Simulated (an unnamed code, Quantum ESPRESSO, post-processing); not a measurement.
# Gate doping of honeycomb GaN, 1 layer, part 4 of 7

Aim: where the induced charge goes and how the bands change when honeycomb GaN, 1 layer is doped by a gate.

Quantum ESPRESSO 7.5; plane-wave DFT, PBE, GBRV ultrasoft pseudopotentials; geometry by the unnamed code with PAW datasets.

So far. Step 3 (Self-consistent run: neutral sheet, no gate): The run needed 31 iterations to bring the estimated error under 1e-07 Ry. Step 6 (Bands along a path: neutral sheet, no gate): Along this path the valence top lies at K and the conduction bottom at Γ.

## Step 7: Ground state: charge -0.0357 e against a gate

gate = .true. adds a charged plate at zgate that balances tot_charge; a barrier (block_1 to block_2, block_height) keeps the electrons off it, and dipfield leaves the far side free of field. Negative tot_charge adds electrons. The total energies that the log prints beside a gate are not used here.

The input, g1.in:

```
&control
  prefix = 'g1'
  outdir = './out'
  pseudo_dir = './pseudo'
  calculation = 'scf'
  tprnfor = .true.
  tefield = .true.
  dipfield = .true.
  gate = .true.
/
&system
  ibrav = 0
  nat = 2
  ntyp = 2
  ecutwfc = 40
  ecutrho = 200
  occupations = 'smearing'
  smearing = 'fd'
  degauss = 0.004
  edir = 3
  emaxpos = 0.251636
  eopreg = 0.01
  eamp = 0.0
  zgate = 0.263636
  block = .true.
  block_1 = 0.172727
  block_2 = 0.354545
  block_height = 2.0
  tot_charge = -0.0357
  nbnd = 18
/
&electrons
  conv_thr = 1e-07
  mixing_beta = 0.4
  electron_maxstep = 120
  mixing_mode = 'local-TF'
  startingpot = 'file'
/
ATOMIC_SPECIES
  N   14.0070  n_pbe_v1.2.uspp.F.UPF
  Ga  69.7230  ga_pbe_v1.4.uspp.F.UPF
CELL_PARAMETERS angstrom
  3.21111132371931 -0.00000000000000 0.00000000000000
  -1.60555566185966 2.78090398072080 0.00000000000000
  0.00000000000000 0.00000000000000 22.00000000000000
ATOMIC_POSITIONS crystal
  N   0.666666666667 0.333333333333 0.499999994216
  Ga  0.333333333333 0.666666666667 0.500000005784
K_POINTS automatic
  12 12 1 0 0 0
```

Launch:

```sh
> cp -r out/g0.save out/g1.save
> OMP_NUM_THREADS=1 mpirun -n 2 pw.x -nk 2 -in g1.in > g1.out
```

Log:

```text
[banner, memory and clock lines left out]
Program PWSCF v.7.5 starts
[citation notice left out]

[...]
Message from routine setup:
[...]
bravais-lattice index     =            0
     lattice parameter (alat)  =       6.0681  a.u.
     unit-cell volume          =    1325.7470 (a.u.)^3
     number of atoms/cell      =            2
     number of atomic types    =            2
     number of electrons       =        24.04
     number of Kohn-Sham states=           18
     kinetic-energy cutoff     =      40.0000  Ry
     charge density cutoff     =     200.0000  Ry
     scf convergence threshold =      1.0E-07
     mixing beta               =       0.4000
     number of iterations used =            8  local-TF  mixing
     Exchange-correlation=  SLA  PW   PBX  PBC
                           (   1   4   3   4   0   0   0)

[...]
PseudoPot. # 1 for N  read from file:
     ./pseudo/n_pbe_v1.2.uspp.F.UPF
     Pseudo is Ultrasoft + core correction, Zval =  5.0
     Generated by new atomic code, or converted to UPF format
     Using radial grid of  729 points,  4 beta functions with:
                l(1) =   0
                l(2) =   0
                l(3) =   1
                l(4) =   1
     Q(r) pseudized with  8 coefficients,  rinner =    0.900   0.900   0.900

     PseudoPot. # 2 for Ga read from file:
     ./pseudo/ga_pbe_v1.4.uspp.F.UPF
     Pseudo is Ultrasoft + core correction, Zval = 19.0
     Generated by new atomic code, or converted to UPF format
     Using radial grid of  871 points,  6 beta functions with:
                l(1) =   0
                l(2) =   0
                l(3) =   1
                l(4) =   1
                l(5) =   2
                l(6) =   2
     Q(r) pseudized with  8 coefficients,  rinner =    1.250   1.250   1.250
                                                       1.250   1.250

     atomic species   valence    mass     pseudopotential
     N                 5.00    14.00700     N ( 1.00)
     Ga               19.00    69.72300     Ga( 1.00)

      6 Sym. Ops. (no inversion) found

                                    s                        frac. trans.

      isym =  1     identity

 cryst.   s( 1) = (     1          0          0      )
                  (     0          1          0      )
                  (     0          0          1      )

 cart.    s( 1) = (  1.0000000 -0.0000000  0.0000000 )
                  (  0.0000000  1.0000000  0.0000000 )
                  (  0.0000000  0.0000000  1.0000000 )

      isym =  2     120 deg rotation - cryst. axis [0,0,1]

 cryst.   s( 2) = (     0          1          0      )
                  (    -1         -1          0      )
                  (     0          0          1      )

 cart.    s( 2) = ( -0.5000000 -0.8660254  0.0000000 )
                  (  0.8660254 -0.5000000  0.0000000 )
                  (  0.0000000  0.0000000  1.0000000 )

      isym =  3     120 deg rotation - cryst. axis [0,0,-1]

 cryst.   s( 3) = (    -1         -1          0      )
                  (     1          0          0      )
                  (     0          0          1      )

 cart.    s( 3) = ( -0.5000000  0.8660254  0.0000000 )
                  ( -0.8660254 -0.5000000  0.0000000 )
                  (  0.0000000  0.0000000  1.0000000 )

      isym =  4     inv. 180 deg rotation - cart. axis [1,0,0]

 cryst.   s( 4) = (    -1          0          0      )
                  (     1          1          0      )
                  (     0          0          1      )

 cart.    s( 4) = ( -1.0000000 -0.0000000  0.0000000 )
                  (  0.0000000  1.0000000  0.0000000 )
                  (  0.0000000  0.0000000  1.0000000 )

      isym =  5     inv. 180 deg rotation - cryst. axis [0,1,0]

 cryst.   s( 5) = (     1          1          0      )
                  (     0         -1          0      )
                  (     0          0          1      )

 cart.    s( 5) = (  0.5000000  0.8660254  0.0000000 )
                  (  0.8660254 -0.5000000  0.0000000 )
                  (  0.0000000  0.0000000  1.0000000 )

      isym =  6     inv. 180 deg rotation - cryst. axis [1,1,0]

 cryst.   s( 6) = (     0         -1          0      )
                  (    -1          0          0      )
                  (     0          0          1      )

 cart.    s( 6) = (  0.5000000 -0.8660254  0.0000000 )
                  ( -0.8660254 -0.5000000  0.0000000 )
                  (  0.0000000  0.0000000  1.0000000 )

[...]
number of k points=    19  Fermi-Dirac smearing, width (Ry)=  0.0040
[...]
Dense  grid:    63457 G-vectors     FFT dimensions: (  27,  27, 192)

     Smooth grid:    45287 G-vectors     FFT dimensions: (  25,  25, 180)

     Adding charged plate to compensate the charge of the system - add_gatefield
     see PRB 89, 245406 (2014), works only for 2D systems perpendicular to z
                                i.e. 3rd lattice vector is (0,0,c)

        prefactor of the potential in [Ha a.u.]:    -0.007034
               position of the gate within cell:     0.26364
         ion-gate + gate-gate contribution to the total energy:    -2.530129
                         gate-gate contribution:     0.001740

        Adding potential to prevent charge spilling into region of the gate
        Potential is linearly increased and decreased within the first/last eopreg of block_size
[...]
Dipole               -0.2292 Ry au,         -0.5826 Debye
[...]
total energy              =    -437.83765123 Ry
     estimated scf accuracy    <       0.00007654 Ry

     iteration #  6     ecut=    40.00 Ry     beta= 0.40
[...]
[...]
------------------
[...]
negative rho (up, down):  1.907E-03 0.000E+00

[...]
Dipole               -0.2371 Ry au,         -0.6027 Debye
[...]
total energy              =    -437.83756268 Ry
     estimated scf accuracy    <       0.00006854 Ry

     iteration #  7     ecut=    40.00 Ry     beta= 0.40
[...]
[...]
------------------
[...]
negative rho (up, down):  1.567E-03 0.000E+00

[...]
Dipole               -0.2461 Ry au,         -0.6254 Debye
[...]
total energy              =    -437.83755934 Ry
     estimated scf accuracy    <       0.00004298 Ry

     iteration #  8     ecut=    40.00 Ry     beta= 0.40
[...]
[...]
------------------
[...]
negative rho (up, down):  1.061E-03 0.000E+00

[...]
Dipole               -0.2710 Ry au,         -0.6888 Debye
[...]
total energy              =    -437.83753349 Ry
     estimated scf accuracy    <       0.00003356 Ry

     iteration #  9     ecut=    40.00 Ry     beta= 0.40
[...]
[...]
------------------
[...]
negative rho (up, down):  5.882E-04 0.000E+00

[...]
Dipole               -0.2754 Ry au,         -0.7000 Debye
[...]
total energy              =    -437.83753385 Ry
     estimated scf accuracy    <       0.00000426 Ry

     iteration # 10     ecut=    40.00 Ry     beta= 0.40
[...]
[...]
------------------
[...]
negative rho (up, down):  5.291E-04 0.000E+00

[...]
Dipole               -0.2753 Ry au,         -0.6997 Debye
[...]
total energy              =    -437.83753356 Ry
     estimated scf accuracy    <       0.00000174 Ry

     iteration # 11     ecut=    40.00 Ry     beta= 0.40
[...]
[...]
------------------
[...]
negative rho (up, down):  4.845E-04 0.000E+00

[...]
Dipole               -0.2754 Ry au,         -0.7000 Debye
[...]
End of self-consistent calculation

          k = 0.0000 0.0000 0.0000 (  5555 PWs)   bands (ev):

   -96.0308 -95.8317 -95.8317 -18.4867 -16.6038 -16.6038 -16.2916 -16.2916
   -15.6250  -5.8828  -3.5560  -3.5560  -1.1152   1.6103   2.1278   2.7233
     3.1739   4.1537

     occupation numbers
     1.0000   1.0000   1.0000   1.0000   1.0000   1.0000   1.0000   1.0000
     1.0000   1.0000   1.0000   1.0000   0.9994   0.0000   0.0000   0.0000
     0.0000   0.0000

          k = 0.0000 0.0962 0.0000 (  5625 PWs)   bands (ev):

   -96.0308 -95.8321 -95.8320 -18.4340 -16.6024 -16.5843 -16.3003 -16.2929
   -15.5921  -5.7727  -4.1824  -3.6978  -0.6509   1.7254   2.2465   2.8184
     3.3319   4.2970

     occupation numbers
     1.0000   1.0000   1.0000   1.0000   1.0000   1.0000   1.0000   1.0000
     1.0000   1.0000   1.0000   1.0000   0.2618   0.0000   0.0000   0.0000
     0.0000   0.0000

[...]
the Fermi energy is    -0.7073 ev

!    total energy              =    -437.83753395 Ry
     estimated scf accuracy    <       0.00000010 Ry
     smearing contrib. (-TS)   =      -0.00019194 Ry
     internal energy E=F+TS    =    -437.83734201 Ry

     The total energy is F=E-TS. E is the sum of the following terms:
     one-electron contribution =   -1705.19524590 Ry
     hartree contribution      =     853.78405760 Ry
     xc contribution           =     -53.96946978 Ry
     ewald contribution        =     470.07272560 Ry
     electric field correction =       0.00071900 Ry
     gate field correction     =      -2.53012852 Ry

     convergence has been achieved in  11 iterations

     negative rho (up, down):  4.845E-04 0.000E+00

     Forces acting on atoms (cartesian axes, Ry/au):

     atom    1 type  1   force =     0.00000000    0.00000000   -0.00446694
     atom    2 type  2   force =     0.00000000    0.00000000    0.00446694
     The non-local contrib.  to forces
     atom    1 type  1   force =     0.00000000    0.00000000   -0.02934758
     atom    2 type  2   force =     0.00000000   -0.00000000    0.00541192
     The ionic contribution  to forces
     atom    1 type  1   force =    -0.00000000    0.00000000   -0.00000860
     atom    2 type  2   force =     0.00000000   -0.00000000    0.00000860
     The local contribution  to forces
     atom    1 type  1   force =    -0.00000000    0.00000000   -0.03849862
     atom    2 type  2   force =     0.00000000   -0.00000000   -0.24038998
     The core correction contribution to forces
     atom    1 type  1   force =     0.00000000   -0.00000000    0.00030191
     atom    2 type  2   force =     0.00000000   -0.00000000   -0.00016554
     The Hubbard contrib.    to forces
     atom    1 type  1   force =     0.00000000    0.00000000    0.00000000
     atom    2 type  2   force =     0.00000000    0.00000000    0.00000000
     The SCF correction term to forces
     atom    1 type  1   force =     0.00000000   -0.00000000    0.00007166
     atom    2 type  2   force =    -0.00000000    0.00000003   -0.00035779

     Gate contribution to forces:
     atom    1 type  1   force =    -0.00000000   -0.00000000    0.03708888
     atom    2 type  2   force =    -0.00000000   -0.00000000    0.14093774

     Total force =     0.006317     Total SCF correction =     0.000365

[...]
```

This step gave:

- Fermi energy: -0.7073 eV

The run needed 11 iterations to bring the estimated error under 1e-07 Ry.

## Step 8: Density by pp.x

The input, g1.rho.in:

```
&inputpp
  prefix = 'g1'
  outdir = './out'
  filplot = 'g1.rho.dat'
  plot_num = 0
/
```

Launch:

```sh
> OMP_NUM_THREADS=1 mpirun -n 2 pp.x -in g1.rho.in > g1.rho.out
```

Read from the output:

- electrons by integration: 24.04 e

The density integrates to 24.036 electrons, as the 24.04 of the input ask.

## Step 9: Electrostatic potential

The potential should show the barrier, the kink at the plate, the step of the dipole correction and a flat far side.

The input, g1.pot.in:

```
&inputpp
  prefix = 'g1'
  outdir = './out'
  filplot = 'g1.pot.dat'
  plot_num = 11
/
```

Launch:

```sh
> OMP_NUM_THREADS=1 mpirun -n 2 pp.x -in g1.pot.in > g1.pot.out
```

Log:

```text
[banner, memory and clock lines left out]
Program POST-PROC v.7.5 starts
[citation notice left out]

[...]
./out/g1.save/

[...]
negative rho (up, down):  4.845E-04 0.000E+00

     Adding external electric field

     Computed dipole along edir(3) :
        Dipole               -0.2754 Ry au,         -0.7000 Debye
        Dipole field         -0.0026 Ry au,

        Potential amp.        0.2149 Ry
        Total length         41.1582 bohr

     Calling punch_plot, plot_num =  11

     Adding external electric field

     Computed dipole along edir(3) :
        Dipole               -0.2754 Ry au,         -0.7000 Debye
        Dipole field         -0.0026 Ry au,

        Potential amp.        0.2149 Ry
        Total length         41.1582 bohr

     Writing data to file  g1.pot.dat
     Message from routine chdens:
     namelist plot not found or invalid, exiting
```

Electrostatic potential energy of an electron, with the sawtooth; zero at the Fermi level. The potential energy, planar mean by z:

```tsv
z (Å)	potential energy, planar mean (eV)
0	2.86
1	2.86
2	2.86
3	2.86
4	27.6
5	30.1
6	27.3
7	28.0
8	1.49
9	2.05
10	-0.114
11	-21.7
12	-0.00365
13	2.67
14	2.84
15	2.86
16	2.86
17	2.86
18	2.86
19	2.86
20	2.86
21	2.86
```

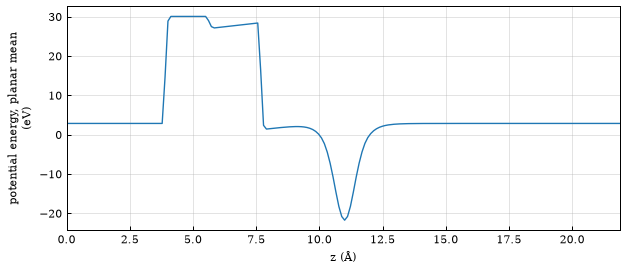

Potential energy, planar mean, plotted against z.

## Step 10: Induced charge

The planar mean oscillates, so the rows of the table below give means over windows of 2 Å about each position, cut where the curve ends. Its maxima inside the range that stand out by 2 % of the span (Å: e/Å³): 9.9: 0.00283, 11.1: 7.0e-4, 12.9: 1.8e-4. Its minima: 10.8: 5.9e-5, 11.7: -5.1e-4.

Table of planar mean by z; means over each step:

```tsv
z (Å)	planar mean (e/Å³)
4	-1.3e-8
6	-3.7e-6
8	2.4e-4
10	0.00167
12	-3.6e-6
14	9.5e-5
16	6.8e-6
18	2.5e-7
```

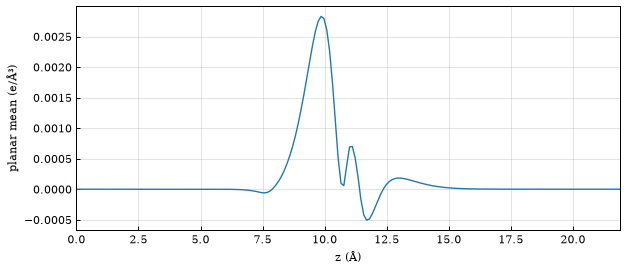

Planar mean, plotted against z.

The running integral, electrons below z by z:

```tsv
z (Å)	running integral, electrons below z (e/Å²)
4	0
6	-5.1e-7
8	-3.7e-5
10	0.00284
12	0.00375
14	0.00394
16	0.00400
18	0.00400
20	0.00400
```

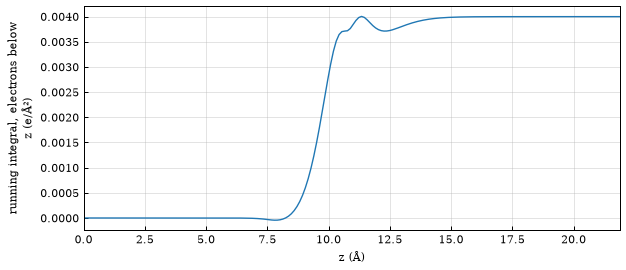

Running integral, electrons below z, plotted against z.

## Step 11: Ground state: charge 0.0357 e against a gate

g2.in, as its differences from the input of step 7:

```diff
@@ -1,3 +1,3 @@
 &control
-  prefix = 'g1'
+  prefix = 'g2'
   outdir = './out'
@@ -28,3 +28,3 @@
   block_height = 2.0
-  tot_charge = -0.0357
+  tot_charge = 0.0357
   nbnd = 18
```

Launch:

```sh
> cp -r out/g1.save out/g2.save
> OMP_NUM_THREADS=1 mpirun -n 2 pw.x -nk 2 -in g2.in > g2.out
```

Log:

```text
[banner, memory and clock lines left out]
Program PWSCF v.7.5 starts
[...]
Message from routine setup:
[...]
number of electrons       =        23.96
     number of Kohn-Sham states=           18
     kinetic-energy cutoff     =      40.0000  Ry
     charge density cutoff     =     200.0000  Ry
[...]
number of k points=    19  Fermi-Dirac smearing, width (Ry)=  0.0040
[...]
Dense  grid:    63457 G-vectors     FFT dimensions: (  27,  27, 192)
[...]
The initial density is read from file :
[...]
negative rho (up, down):  4.830E-04 0.000E+00
[...]
Starting wfcs are   16 randomized atomic wfcs +    2 random wfcs
[...]
negative rho (up, down):  3.779E-04 0.000E+00
[...]
estimated scf accuracy    <       0.02769365 Ry
[...]
negative rho (up, down):  1.274E-03 0.000E+00
[...]
estimated scf accuracy    <       0.01496845 Ry
[...]
negative rho (up, down):  1.290E-03 0.000E+00
[...]
estimated scf accuracy    <       0.00197102 Ry
[...]
negative rho (up, down):  8.900E-04 0.000E+00
[...]
estimated scf accuracy    <       0.00054418 Ry
[...]
negative rho (up, down):  4.637E-04 0.000E+00
[...]
estimated scf accuracy    <       0.00033828 Ry
[...]
negative rho (up, down):  9.533E-05 0.000E+00
[...]
estimated scf accuracy    <       0.00024485 Ry
[...]
negative rho (up, down):  6.491E-04 0.000E+00
[...]
estimated scf accuracy    <       0.00021987 Ry
[...]
negative rho (up, down):  1.179E-03 0.000E+00
[...]
estimated scf accuracy    <       0.00029335 Ry
[...]
negative rho (up, down):  7.134E-04 0.000E+00
[...]
estimated scf accuracy    <       0.00002998 Ry
[...]
negative rho (up, down):  5.226E-04 0.000E+00
[...]
estimated scf accuracy    <       0.00001256 Ry
[...]
negative rho (up, down):  5.538E-04 0.000E+00
[...]
estimated scf accuracy    <       0.00000555 Ry
[...]
negative rho (up, down):  5.364E-04 0.000E+00
[...]
estimated scf accuracy    <       0.00000077 Ry
[...]
negative rho (up, down):  5.218E-04 0.000E+00
[...]
Total length         41.1582 bohr
[...]
estimated scf accuracy    <       0.00000045 Ry
[...]
negative rho (up, down):  5.255E-04 0.000E+00
[...]
Computed dipole along edir(3) :
[...]
Dipole                0.2626 Ry au,          0.6674 Debye
        Dipole field          0.0025 Ry au,
        Potential amp.       -0.2049 Ry
        Total length         41.1582 bohr
[...]
the Fermi energy is    -3.7110 ev
!    total energy              =    -433.13753054 Ry
     estimated scf accuracy    <       0.00000001 Ry
     smearing contrib. (-TS)   =      -0.00038056 Ry
     internal energy E=F+TS    =    -433.13714997 Ry
[...]
one-electron contribution =   -1702.52318955 Ry
     hartree contribution      =     850.71108280 Ry
     xc contribution           =     -53.93551081 Ry
     ewald contribution        =     470.07272560 Ry
     electric field correction =       0.00065350 Ry
     gate field correction     =       2.53708850 Ry
     convergence has been achieved in  14 iterations
     negative rho (up, down):  5.255E-04 0.000E+00
[...]
Total force =     0.005774     Total SCF correction =     0.000122
[...]
```

Read from the output:

* Fermi energy: -3.711 eV

## Step 12: Density by pp.x

The input, g2.rho.in:

```
&inputpp
  prefix = 'g2'
  outdir = './out'
  filplot = 'g2.rho.dat'
  plot_num = 0
/
```

Launch:

```sh
> OMP_NUM_THREADS=1 mpirun -n 2 pp.x -in g2.rho.in > g2.rho.out
```

Numbers from this step:

| Property | Result |
| --- | --- |
| electrons by integration | 23.96 e |

[end of part 4 of 7]

[Logs are printed without paths, hosts, clocks, repeated set-up lines and the standing remarks that a program may print on its own settings, such as how far it seeks lower states.]

[Hosts, paths, dates, database ids (printed as entryN), source tags and the programs' standing remarks are cut or masked in the printed files.]

[Maps of the electrostatic potential energy from the unnamed code leave out the sawtooth potential of an applied field or a dipole correction, so their vacuum need not be flat; planar profiles and work functions include it.]
